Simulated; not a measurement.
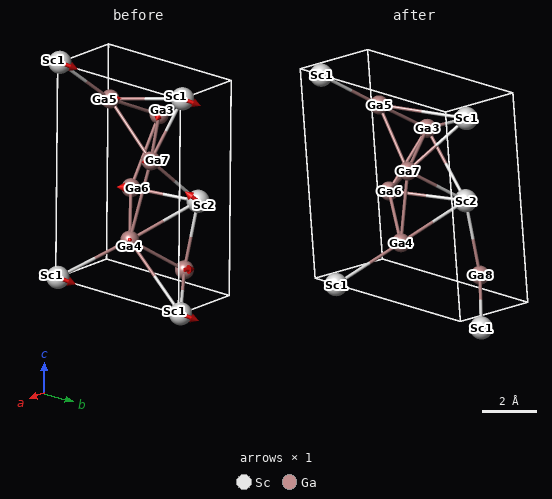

The structure of a crystal of ScGa$_{3}$ (built on the BiF3 (D0_3)_225 type) (coarse preliminary run) before (left) and after (right) a relaxation, at one scale. The red arrows give the displacements (the part carried along by the change of the cell is left out), at their true length.

Style: ball-and-stick. Shown: the cell of the calculation, reduced to other axes, slightly off an axis. Lengths and directions refer to the drawn axes.

All numbers below come from DFT PBE, scalar-relativistic, plane waves, PAW.

Input file:
```yaml
crystal:
  lattice:
    - [0.0111258762, -3.4955350149, -3.4887899115]
    - [-3.3723156263, -0.0791288186, -3.3985352167]
    - [3.301582921, 3.1540382252, -6.6472089095]
  atoms:
    - { symbol: Sc, position: [0.9942205825, 1.0306917351, -0.0025593288] }
    - { symbol: Sc, position: [0.5245135582, 0.4390357693, 0.5251770153] }
    - { symbol: Ga, position: [0.2730956282, 0.2971046172, 0.2260751701] }
    - { symbol: Ga, position: [0.7454048097, 0.754339951, 0.7640090051] }
    - { symbol: Ga, position: [0.5742699329, 0.6550038192, 0.1556234335] }
    - { symbol: Ga, position: [0.1313723056, 0.1017373613, 0.6112230408] }
    - { symbol: Ga, position: [0.9377735914, 0.8301939929, 0.3427396826] }
    - { symbol: Ga, position: [0.3193495915, 0.391892754, 0.8777119813] }
basis:
  ecutwfc: 420
kpoints:
  mp_grid: { grid: [6, 6, 6] }
hamiltonian:
  xc: pbe
scf:
  occupations: { method: gaussian, width: 0.1 }
output:
  forces: true
  stress: true
  eigenvalues: true
relax:
  adjacent_minimum: "off"
  f_tol: 0.015
  max_steps: 120
  cell: { stress_tol: 0.15 }
```

Launched with:
```bash
dft run input.yaml --threads 1 --pin off --max-ram 2560MiB --backend cpu --events-out ev --progress --plain --runs-dir out
```

### Summarise the run.

The run was cut off at its time limit before the relaxation converged, so the last structure is only a point on the way. Over 6 geometry steps the energy falls by 181 meV per atom. The largest force component goes from 1.2 to 0.11 eV/Å. Pressure: 1.06 GPa at the start and −0.89 GPa at the end. The atom that moves furthest relative to the cell is Sc1 (0.73 Å roughly along +b). Largest moves by element: Sc 0.73 Å, Ga 0.54 Å. The volume changes by −2.0 %, with a 4.788 → 4.790 Å (0.0 %), b 4.809 → 5.716 Å (+18.9 %), c 8.063 → 7.828 Å (−2.9 %), α 106.9° → 111.2°, β 91.3° → 91.9°, γ 118.1° → 126.8°. Among the contacts that change: Sc1–Ga3 3.238 → 4.361 Å, Sc1–Ga4 3.347 → 4.353 Å, Sc2–Ga4 3.464 → 4.359 Å, Ga5–Ga8 3.631 → 2.768 Å. Among the angles between lasting bonds that change: Sc1–Ga7–Sc2 108.2° → 77.2°, Sc1–Ga6–Ga3 168.1° → 137.8°, Sc2–Ga8–Ga3 165.3° → 137.8°. Within 0.06 Å the space group is P1 at the start and C2/c at the end; at a tighter tolerance it can be lower. The run took 16 min on 1 thread of Intel(R) Xeon(R) Platinum 8259CL CPU @ 2.50GHz (Skylake/Cascade Lake) (shared host), peak memory 0.98 GiB.
